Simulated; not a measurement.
# What a change does: single-point calculation on MoSe

System: MoSe (Fm-3m, 2 atoms in the cell).
Method of run 1: Kohn-Sham DFT of a periodic cell, PBE, all-electron LAPW, scalar-relativistic, no spin polarisation.

The structure was made by swapping elements on the sites of another compound; it need not be a known phase. Text and figures count atoms from 1; the logs count them from 0 in places.

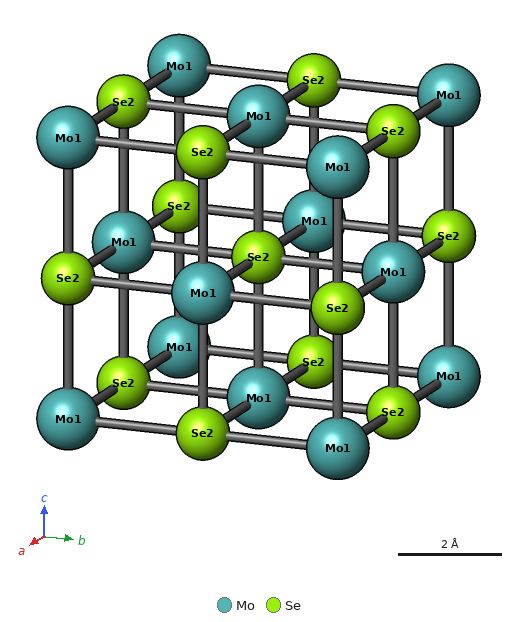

Figure 1. The input geometry (ball-and-stick view of the cell 4 times as large as that of the calculation, set on its symmetry axes, seen slightly off an axis; atoms are numbered from 1 in the order of the input). An atom can appear more than once, as a periodic image.

## The input, run 1
```yaml
crystal:
  lattice:
    - [0.0, 2.8338245822, 2.8338245822]
    - [2.8338245822, 0.0, 2.8338245822]
    - [2.8338245822, 2.8338245822, 0.0]
  atoms:
    - { symbol: Mo, position: [0.0, 0.0, 0.0] }
    - { symbol: Se, position: [0.5, 0.5, 0.5] }
kpoints:
  mp_grid: { grid: [8, 8, 8] }
scf:
  occupations: { method: fermi_dirac, width: 0.05 }
hamiltonian:
  xc: pbe
  pseudopotentials: { kind: all_electron, lapw: { basis_error: 0.0005 } }
output:
  forces: true
  stress: true
  eigenvalues: true
```

Launched with:
```bash
dft run input.yaml --threads 1 --pin off --max-ram 3072MiB --backend cpu --events-out ev --progress --plain --runs-dir out
```

Hardware: 1 thread of Arm Neoverse V2, 24 GiB of memory available, shared host.

## Output, shortened to warnings, some set-up lines, iterations and results (run 1)
```
Basis set: ecut = 234.72990310727002 eV, 339 PW (Γ), exchange–correlation at level 2
Symmetry: 48 space group operations
k-points: 29 of 512
Initial density: superposition of atomic densities (chi_scale 0.1, normalization cell, long waves kept (reshape's long-wave potential 0.00 eV rms))
[...]
SCF iter   1: F=—  HF=-176302.226119 eV  |F-HF|=—  |Δ(HF+E_count)|=         —  Δρ=3.67e-2  dr2=1.19e0  ethr=2.47e-3  ⟨swp⟩=2.0  Hψ=5319  notcnv=0
SCF iter   2: F=—  HF=-176301.637105 eV  |F-HF|=—  |Δ(HF+E_count)|=   5.89e-1  Δρ=1.89e-2  dr2=2.66e-1  ethr=2.47e-3  ⟨swp⟩=2.1  Hψ=2621  notcnv=0
SCF iter   3: F=—  HF=-176301.661141 eV  |F-HF|=—  |Δ(HF+E_count)|=   2.40e-2  Δρ=3.01e-3  dr2=3.77e-3  ethr=7.86e-6  ⟨swp⟩=2.0  Hψ=4307  notcnv=0
SCF iter   4: F=—  HF=-176301.625904 eV  |F-HF|=—  |Δ(HF+E_count)|=         —  Δρ=1.25e-3  dr2=6.31e-4  ethr=7.85e-6  ⟨swp⟩=3.0  Hψ=2749  notcnv=0
SCF iter   5: F=—  HF=-176301.625062 eV  |F-HF|=—  |Δ(HF+E_count)|=   8.42e-4  Δρ=5.30e-4  dr2=1.45e-4  ethr=1.31e-6  ⟨swp⟩=3.0  Hψ=2628  notcnv=0
SCF iter   6: F=—  HF=-176301.625029 eV  |F-HF|=—  |Δ(HF+E_count)|=   3.25e-5  Δρ=1.81e-4  dr2=1.98e-5  ethr=3.01e-7  ⟨swp⟩=2.7  Hψ=2567  notcnv=0
SCF iter   7: F=—  HF=-176301.625031 eV  |F-HF|=—  |Δ(HF+E_count)|=   1.91e-6  Δρ=5.12e-5  dr2=1.54e-6  ethr=4.12e-8  ⟨swp⟩=2.0  Hψ=2543  notcnv=0
SCF iter   8: F=-176301.625032 eV  HF=-176301.625032 eV  |F-HF|=3.66e-8  |Δ(HF+E_count)|=   7.25e-7  Δρ=9.22e-6  dr2=3.91e-8  ethr=3.21e-9  ⟨swp⟩=2.9  Hψ=2586  notcnv=0
SCF 1 converged in 8 iterations: F = -176301.625032 eV  dr2 = 3.91e-8
SCF converged after 8 iterations
Free energy (F): -176301.625032 eV
Harris-Foulkes:  -176301.625032 eV  (|F-HF|=3.66e-8)
Internal energy: -176301.582319 eV  (E = F + TS)
E sigma→0 (E₀):  -176301.603676 eV
Entropy (-TS):   -0.042712 eV (-21.356 meV/atom)
Fermi energy:    13.125772 eV
--- Per-component energies (eV) ---
  E_band       = -3737.885902
  E_kinetic    = 181851.653300
  E_xc         = -5763.251589
  E_electrostatic = -352389.984030  (all electrons and nuclei)
  E_smearing   = -0.042712  (= −TS)
  E_closure    = 0.000000  (closes the sum)
  E_atoms      = -176289.095232  (free atoms, spherical and without spin; not in F)
  Σ components = -176301.625032   (vs F -176301.625032, Δ=0.00e0)
  Basis errors (estimates in eV, not in F): energy 1.8e-4 per atom: plane waves 1.6e-4 (8.6e-5 summed), levels above the bands 1.5e-53, relativity 1.9e-8, radial functions 2.4e-5, core shells 6.8e-7; eigenvalues (radial functions only) 8.0e-7; not estimated: angular momenta, meshes, grids; target …
--- Forces (eV/Å), atoms counted from 1 ---
  atom   1  Mo     0.00000000     0.00000000     0.00000000
  atom   2  Se     0.00000000    -0.00000000     0.00000000
  max |Σ_I F_I| component: 1.63e-30 eV/Å
--- Stress (GPa, compression-positive) ---
      -18.895789       0.000000      -0.000000
        0.000000     -18.895789       0.000000
       -0.000000       0.000000     -18.895789
  P = ⅓ Tr σ = -18.8958 GPa (-188.958 kbar)
```

For run 2 the input was changed thus:
```diff
-    - [0.0, 2.8338245822, 2.8338245822]
-    - [2.8338245822, 0.0, 2.8338245822]
-    - [2.8338245822, 2.8338245822, 0.0]
+    - [0.0, 2.8537817509, 2.8537817509]
+    - [2.8537817509, 0.0, 2.8537817509]
+    - [2.8537817509, 2.8537817509, 0.0]
```

How does run 2 compare with run 1?

With the same functional and potentials, run 2 lies 58.0 meV per atom higher. The pressure goes from −18.90 to −19.49 GPa. The volume per atom goes from 22.76 to 23.24 Å³. The cell is scaled evenly with the atoms at fixed fractional positions, so −ΔP/Δ ln V estimates the bulk modulus midway between the two volumes: about 28 GPa. The number of SCF iterations is the same.

## Output, shortened to warnings, some set-up lines, iterations and results (run 2)
```
Basis set: ecut = 230.73632237770062 eV, 339 PW (Γ), exchange–correlation at level 2
Symmetry: 48 space group operations
k-points: 29 of 512
Initial density: superposition of atomic densities (chi_scale 0.1, normalization cell, long waves kept (reshape's long-wave potential 0.00 eV rms))
[...]
SCF iter   1: F=—  HF=-176302.124149 eV  |F-HF|=—  |Δ(HF+E_count)|=         —  Δρ=3.65e-2  dr2=1.22e0  ethr=2.54e-3  ⟨swp⟩=2.0  Hψ=5319  notcnv=0
SCF iter   2: F=—  HF=-176301.515931 eV  |F-HF|=—  |Δ(HF+E_count)|=   6.08e-1  Δρ=1.92e-2  dr2=2.85e-1  ethr=2.54e-3  ⟨swp⟩=2.1  Hψ=2577  notcnv=0
SCF iter   3: F=—  HF=-176301.548391 eV  |F-HF|=—  |Δ(HF+E_count)|=   3.25e-2  Δρ=3.09e-3  dr2=4.30e-3  ethr=8.96e-6  ⟨swp⟩=2.0  Hψ=4329  notcnv=0
SCF iter   4: F=—  HF=-176301.509778 eV  |F-HF|=—  |Δ(HF+E_count)|=         —  Δρ=1.31e-3  dr2=7.39e-4  ethr=8.95e-6  ⟨swp⟩=3.0  Hψ=2757  notcnv=0
SCF iter   5: F=—  HF=-176301.508996 eV  |F-HF|=—  |Δ(HF+E_count)|=   7.83e-4  Δρ=5.61e-4  dr2=1.73e-4  ethr=1.54e-6  ⟨swp⟩=3.0  Hψ=2617  notcnv=0
SCF iter   6: F=—  HF=-176301.508963 eV  |F-HF|=—  |Δ(HF+E_count)|=   3.25e-5  Δρ=1.95e-4  dr2=2.42e-5  ethr=3.61e-7  ⟨swp⟩=2.3  Hψ=2551  notcnv=0
SCF iter   7: F=—  HF=-176301.508964 eV  |F-HF|=—  |Δ(HF+E_count)|=   1.29e-6  Δρ=5.41e-5  dr2=1.81e-6  ethr=5.04e-8  ⟨swp⟩=2.0  Hψ=2543  notcnv=0
SCF iter   8: F=-176301.508965 eV  HF=-176301.508965 eV  |F-HF|=4.90e-8  |Δ(HF+E_count)|=   8.89e-7  Δρ=9.99e-6  dr2=4.70e-8  ethr=3.77e-9  ⟨swp⟩=2.9  Hψ=2589  notcnv=0
SCF 1 converged in 8 iterations: F = -176301.508965 eV  dr2 = 4.70e-8
SCF converged after 8 iterations
Free energy (F): -176301.508965 eV
Harris-Foulkes:  -176301.508965 eV  (|F-HF|=4.90e-8)
Internal energy: -176301.464713 eV  (E = F + TS)
E sigma→0 (E₀):  -176301.486839 eV
Entropy (-TS):   -0.044253 eV (-22.126 meV/atom)
Fermi energy:    12.756307 eV
--- Per-component energies (eV) ---
  E_band       = -3754.255937
  E_kinetic    = 181850.715701
  E_xc         = -5762.908745
  E_electrostatic = -352389.271669  (all electrons and nuclei)
  E_smearing   = -0.044253  (= −TS)
  E_closure    = 0.000000  (closes the sum)
  E_atoms      = -176289.095232  (free atoms, spherical and without spin; not in F)
  Σ components = -176301.508965   (vs F -176301.508965, Δ=0.00e0)
  Basis errors (estimates in eV, not in F): energy 1.8e-4 per atom: plane waves 1.6e-4 (8.6e-5 summed), levels above the bands 2.8e-53, relativity 2.0e-8, radial functions 2.1e-5, core shells 5.4e-7; eigenvalues (radial functions only) 7.7e-7; not estimated: angular momenta, meshes, grids; target …
--- Forces (eV/Å), atoms counted from 1 ---
  atom   1  Mo     0.00000000    -0.00000000    -0.00000000
  atom   2  Se     0.00000000    -0.00000000     0.00000000
  max |Σ_I F_I| component: 6.90e-31 eV/Å
--- Stress (GPa, compression-positive) ---
      -19.486328       0.000000      -0.000000
        0.000000     -19.486328       0.000000
       -0.000000       0.000000     -19.486328
  P = ⅓ Tr σ = -19.4863 GPa (-194.863 kbar)
```

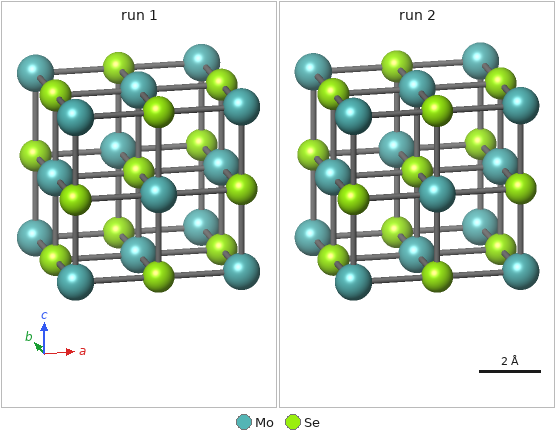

Figure 2. The two input geometries at one scale (ball-and-stick view of the cell 4 times as large as that of the calculation, set on its symmetry axes, seen slightly off an axis). No atom moves by more than 0.005 Å relative to the cell. The volume changes by +2.1 %, with a = b = c 5.668 → 5.708 Å (+0.7 %). Among the contacts that change: Mo–Se 2.834 → 2.854 Å.

## The two runs side by side

```tsv
quantity	run 1	run 2
outcome	converged	converged
free energy per atom (eV)	−88150.8125	−88150.7545
energy per atom, smearing taken to zero (eV)	−88150.8018	−88150.7434
gap on the mesh (eV)	0.00	0.00
pressure (GPa)	−18.90	−19.49
volume per atom (Å³)	22.76	23.24
largest force (eV/Å)	0.000	0.000
SCF iterations	8	8
irreducible k-points	29	29
plane waves at Γ	339	339
wall time (shared host)	11 s	11 s
```

For run 1: The cell is under a tension of 18.9 GPa at this level, so it is not at its volume of zero pressure. For run 2: The cell is under a tension of 19.5 GPa at this level, so it is not at its volume of zero pressure.
